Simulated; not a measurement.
Ba (Pm-3n, No. 223): the end point of a relaxation with DFT, BLYP, plane waves (420 eV) with PAW, scalar-relativistic; the starting structure was generated, so it need not be a known form of this composition.

```
Ba
1.0
     8.14775    0.00000    0.00000
     0.00000    8.14775    0.00000
     0.00000    0.00000    8.14775
Ba
8
Direct
  0.00000 0.00000 0.00000
  0.50000 0.50000 0.50000
  0.25000 0.00000 0.50000
  0.75000 0.00000 0.50000
  0.50000 0.25000 0.00000
  0.50000 0.75000 0.00000
  0.00000 0.50000 0.25000
  0.00000 0.50000 0.75000
```

**What will a dark-field STEM-like image along [110] show? Simulation: incoherent imaging, intensity Z^1.8 per atom, probe width 0.99 Å, thin sample. The probe carries 25 % of its weight in a tail 2.5 times as wide. The display is stretched by a gamma of 0.8; percentages refer to the linear signal. Shot noise was added.**

The columns repeat on a rectangular net of 4.07 × 5.76 Å (plane group p2mm). All columns are alike (Ba). The shortest distance between visible columns is 1.44 Å in projection. Along the beam the structure repeats every 11.52 Å (by the cell; the image doesn't show it).

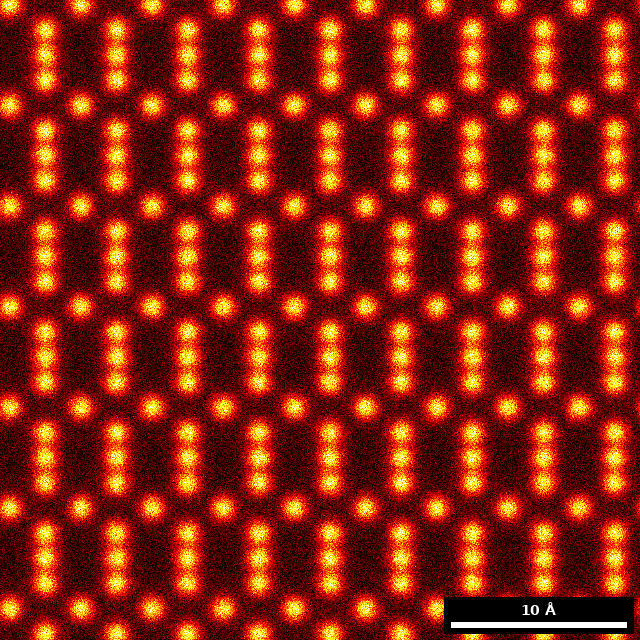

The simulated image.

The BLYP relaxation behind this (8 atoms in its input) took 23 s on 4 threads of Arm Neoverse V2, with a peak memory of 1.2 GiB. Command: `dft run input.yaml --threads 4 --pin off --max-ram 8192MiB --backend cpu --events-out ev --progress --plain --runs-dir out`. The host was shared, and the program was a development build.
